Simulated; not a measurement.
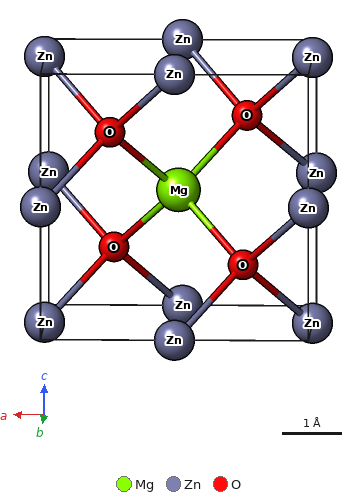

Normal modes of solid MgZn$_{3}$O$_{4}$ (a generated structure), space group P-43m (No. 215), at the zone centre. Style: ball-and-stick. Shown: the cell of the calculation, from a free direction.

These are results of DFT PBE, scalar-relativistic, plane waves, PAW, not measurements.

Input
```yaml
crystal:
  lattice:
    - [4.6135446448, 0.0, 0.0]
    - [0.0, 4.6135446448, 0.0]
    - [0.0, 0.0, 4.6135446448]
  atoms:
    - { symbol: Mg, position: [0.5, 0.5, 0.5] }
    - { symbol: Zn, position: [0.5, 0.0, 0.0] }
    - { symbol: Zn, position: [0.0, 0.0, 0.5] }
    - { symbol: Zn, position: [0.0, 0.5, 0.0] }
    - { symbol: O, position: [0.2516596075, 0.7483403925, 0.2516596075] }
    - { symbol: O, position: [0.2516596075, 0.2516596075, 0.7483403925] }
    - { symbol: O, position: [0.7483403925, 0.7483403925, 0.7483403925] }
    - { symbol: O, position: [0.7483403925, 0.2516596075, 0.2516596075] }
basis:
  ecutwfc: 420
kpoints:
  mp_grid: { grid: [6, 6, 6] }
hamiltonian:
  xc: pbe
scf:
  occupations: { method: fixed }
output:
  eigenvalues: true
phonons:
  method: dfpt
  dielectric: true
  rigid_motions: translations
  eigenvectors: true
  qmesh: [2, 2, 2]
  temperatures: { t_max: 1000, t_step: 100 }
  qpath:
    path:
      - [[0.0, 0.0, 0.0], [0.0, 0.5, 0.0], [0.5, 0.5, 0.0], [0.0, 0.0, 0.0], [0.5, 0.5, 0.5], [0.0, 0.5, 0.0]]
      - [[0.5, 0.5, 0.5], [0.5, 0.5, 0.0]]
    npoints: 8
```

Launched with:
```bash
dft run input.yaml --threads 1 --pin off --max-ram 2560MiB --backend cpu --events-out ev --progress --plain --runs-dir out
```

Frequencies are those without the non-analytic (LO–TO) term.

Question: Which optical modes does it have, at what frequencies, and is it stable there?

Answer: The calculation's cell holds 8 atoms, so there are 21 optical modes, in 8 levels. The optical modes span 2T₁ + 4T₂ + A₁ + E. No level is unstable.

```
level  symmetry  frequency (cm⁻¹)                    activity
    1        T₁               130                      silent
    2        T₂               159  infrared- and Raman-active
    3        T₂               301  infrared- and Raman-active
    4        T₂               385  infrared- and Raman-active
    5        T₁               433                      silent
    6        T₂               499  infrared- and Raman-active
    7        A₁               511                Raman-active
    8         E               512                Raman-active
```

The modes drawn as arrows (one member of each degenerate set), 6 of the levels:

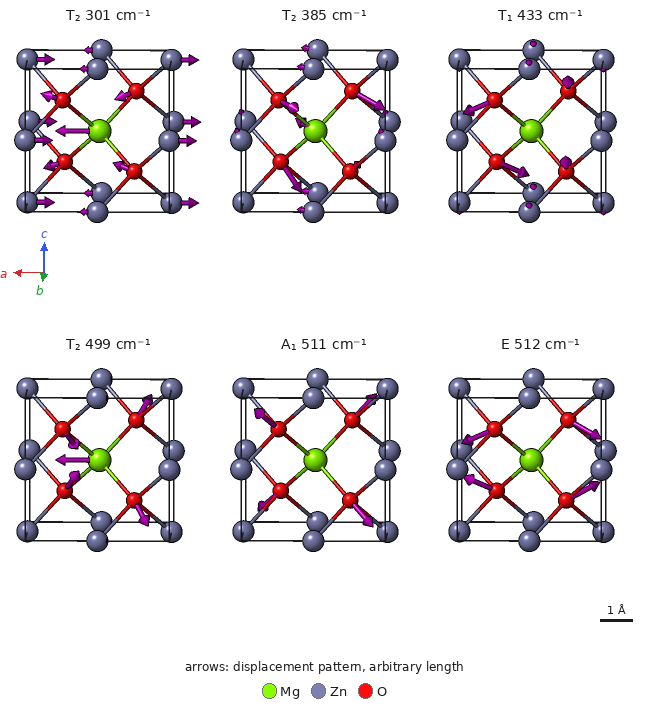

Run time: the PBE phonon run behind this took 33 min on one thread of Intel Xeon at 2.5 GHz (Skylake/Cascade Lake), with a peak memory of 1.9 GiB. The host was shared, and the program was a development build.
